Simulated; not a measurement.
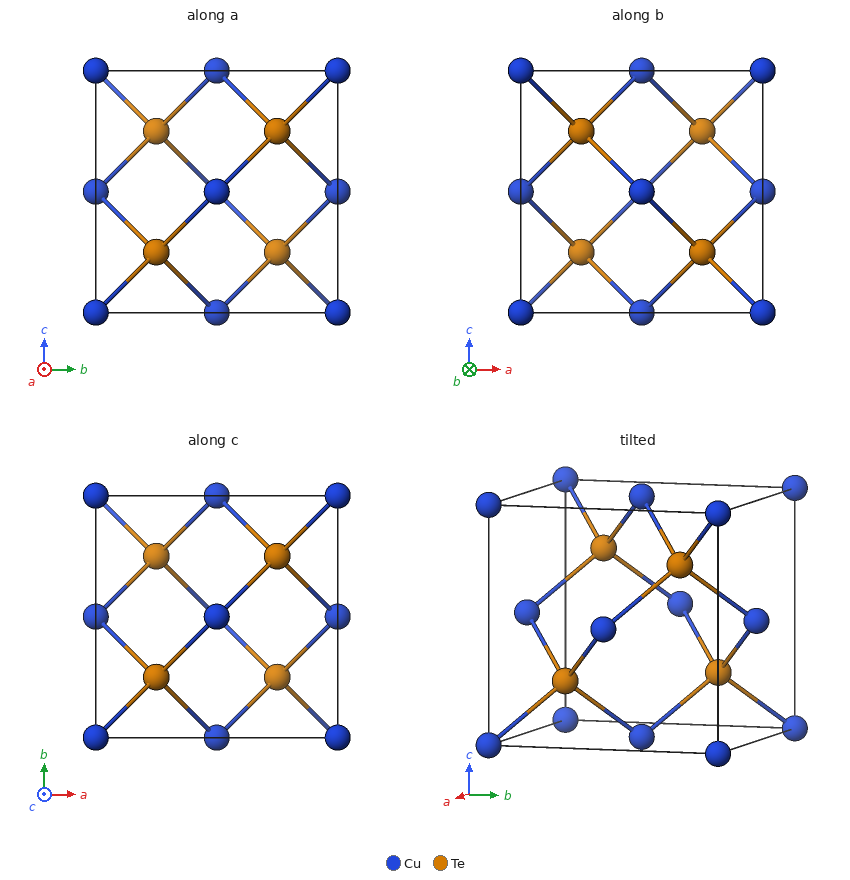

The structure above is drawn in ball-and-stick style and viewed along the a axis, along the b axis, along the c axis and slightly off an axis. Thin lines show the conventional unit cell, with boundary atoms drawn in all their periodic places.

Lattice parameters: a = 5.8607 Å, b = 5.8607 Å, c = 5.8607 Å, α = 90.000°, β = 90.000°, γ = 90.000°.

### Convert the drawing into a CIF in P1 with every atom of the cell.

```cif
data_structure
_symmetry_space_group_name_H-M 'P 1'
_symmetry_Int_Tables_number 1
_cell_length_a 5.8607
_cell_length_b 5.8607
_cell_length_c 5.8607
_cell_angle_alpha 90.000
_cell_angle_beta 90.000
_cell_angle_gamma 90.000
_cell_volume 201.31
loop_
_atom_site_label
_atom_site_type_symbol
_atom_site_fract_x
_atom_site_fract_y
_atom_site_fract_z
_atom_site_occupancy
Cu1 Cu 0.0000 0.0000 0.0000 1
Te1 Te 0.2500 0.2500 0.7500 1
Cu2 Cu 0.0000 0.5000 0.5000 1
Te2 Te 0.2500 0.7500 0.2500 1
Cu3 Cu 0.5000 0.0000 0.5000 1
Te3 Te 0.7500 0.2500 0.2500 1
Cu4 Cu 0.5000 0.5000 0.0000 1
Te4 Te 0.7500 0.7500 0.7500 1
```

Source of the structure: a structure type filled with these elements by a generator (whether the compound takes this form wasn't checked). The cell was then strained or its atoms displaced on purpose. It was the input of a calculation with the program.

Run time: the PBEsol single point behind this (2 atoms in its input) needed 4.5 s of wall time on 4 threads (processor not recorded). The program was a development build.
